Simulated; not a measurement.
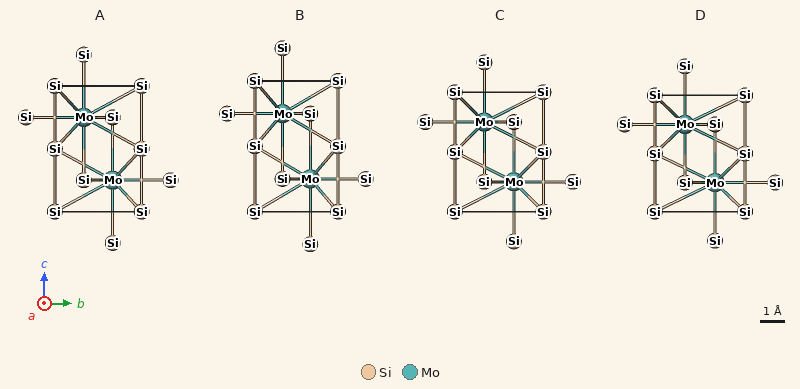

4 geometries from one relaxation of solid Si$_{2}$Mo (built on the Cs2Pt-194 type type), in shuffled order. The picture is a ball-and-stick view of the cell of the calculation, seen along the a axis.

Computed with DFT, PBEsol, plane waves, PAW. Set-up: plane-wave cutoff 420 eV; k-point mesh 6 × 6 × 4; occupations fermi dirac; smearing width 0.03 eV; no spin polarisation; cell and atoms relaxed; force threshold 0.01 eV/Å; at most 120 steps.

> Order the frames from highest to lowest energy.

B, A, C, D. They are steps 0, 1, 2, 8, at +1.130 eV per cell of the calculation, +0.411 eV per cell of the calculation, +81.3 meV per cell of the calculation relative to the last. No atom moves by more than 0.005 Å relative to the cell. The volume changes by +4.8 %, with a = b 4.078 → 4.428 Å (+8.6 %), c 5.546 → 4.932 Å (−11.1 %). Some distances before and after: Mo–Si 2.773 → 2.466 Å, Si–Si 2.773 → 2.466 Å, Mo–Si 2.354 → 2.556 Å, Mo–Si 2.732 → 2.838 Å. The space group stays P6_3/mmc (No. 194). Over 5 accepted moves (8 points after the start) the energy falls by 1.130 eV per cell of the calculation. All forces vanish by symmetry, so only the cell relaxes. The pressure goes from 14.23 to 0.00 GPa. The line search rejected the trial step at point 3 of the run, counted from 0. At 2 points the geometry stayed and the basis and grid were re-selected for the new cell (energy shift of 5.8 meV per cell of the calculation at most each time). Cost: 12 s on 2 threads of Arm Neoverse V2, on a shared host, peak memory 0.38 GiB.
